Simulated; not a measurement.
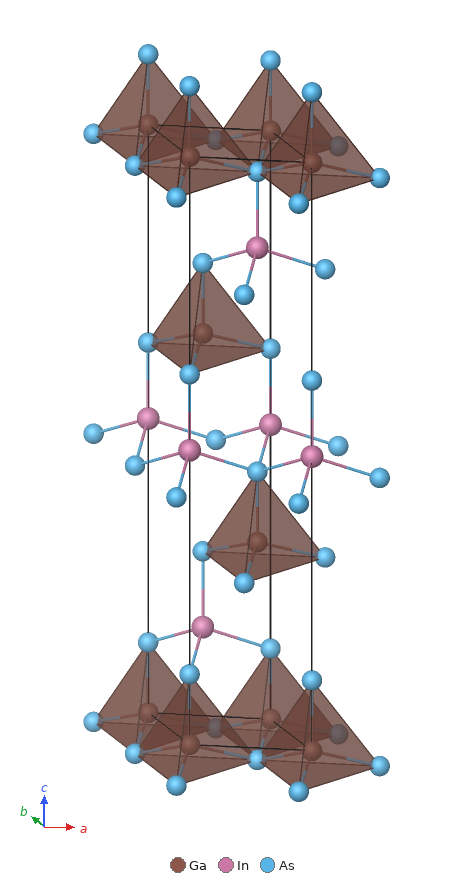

Polyhedral representation of a periodic structure, projected slightly off an axis. The lines enclose the conventional unit cell; boundary atoms appear with their images. Some atoms of the next cells are drawn as well.

InGaAs2, space group R3m (No. 160), a = 4.17 Å, b = 4.17 Å, c = 20.45 Å, α = 90.00°, β = 90.00°, γ = 120.00°.

The calculation used DFT, PBE with spin-orbit coupling, plane waves, PAW, with a cutoff energy of 420 eV, k-points about 0.22 Å⁻¹ apart, Fermi-Dirac smearing of 0.02 eV, no moments seeded, so the run stays non-magnetic, spinor wavefunctions.

**What is the band gap, if any?**

A semiconductor at this level, with a gap of 0.05 eV, indirect; the smallest direct gap is 0.09 eV.

**What is the computed pressure?**

The computed pressure is 2.3 GPa (compressed: it would expand).

The starting point was a structure type filled with these elements by a generator (whether the compound takes this form wasn't checked). Earlier steps of the study, as a rule a relaxation of our own, may have changed the cell and positions, so they can lie some per cent off the listed ones. It was run through an electronic-structure code as a DFT input.

The run behind this (4 atoms in its input) took 82 s (wall time) on 2 threads of Arm Neoverse V1, with a peak memory of 1.2 GiB. Command: `dft run input.yaml --threads 2 --pin off --max-ram 2211MiB --backend cpu --events-out ev --progress --plain --runs-dir out`. The host was shared, so the time is rough. The program was a development build.
